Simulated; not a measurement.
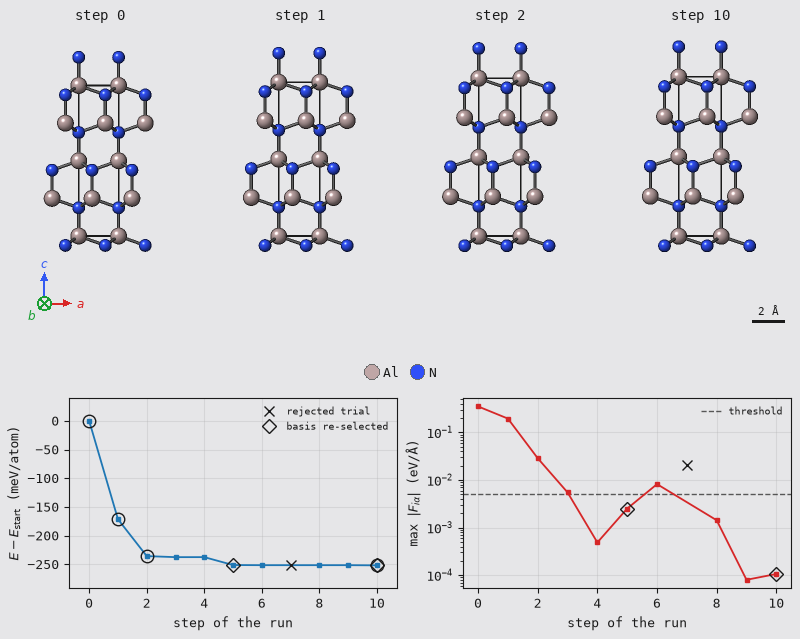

Frames of a relaxation of solid AlN (built on the 4H polytype type), marked on the history of the run. The picture is a ball-and-stick view of the cell of the calculation, seen along the b axis.

Theory: DFT, PBE, plane waves, PAW. (plane-wave cutoff 420 eV; k-point mesh 12 × 12 × 4; occupations fermi dirac; smearing width 0.02 eV; no spin polarisation; cell and atoms relaxed; force threshold 0.005 eV/Å)

Describe the path.

Answer. The largest moves relative to the cell, 0.013 Å, are those of Al atoms. Largest moves by element: Al 0.013 Å, N 0.007 Å. The drawn cell changes as follows: a = b 2.925 → 3.121 Å (+6.7 %), c 9.554 → 10.111 Å (+5.8 %); the volume changes by +20.5 %. Near-neighbour distances that change, for instance: Al–N 1.791 → 1.916 Å. The space group stays P6_3mc (No. 186). After 7 accepted moves (10 points after the start) the energy has fallen by 252 meV per atom. Largest force component: 0.35 eV/Å at the start, 0.00011 eV/Å at the end. The pressure goes from 51.55 to 0.01 GPa. The line search rejected the trial step at point 7 of the run, counted from 0. The SCF was repeated twice at an unchanged geometry on a basis and grid sized afresh for the cell, which shifted the energy by 13.8 meV per atom at most. The run took 23 s on 4 threads of Arm Neoverse V1, on a shared host, peak memory 0.4 GiB. Energy changes below include the shifts from bases selected anew. From step 0 to 1: volume +8.4 %, energy −171 meV per atom. From step 1 to 2: volume +8.1 %, energy −64.3 meV per atom. From step 2 to 10: volume +2.7 %, energy −16.1 meV per atom.
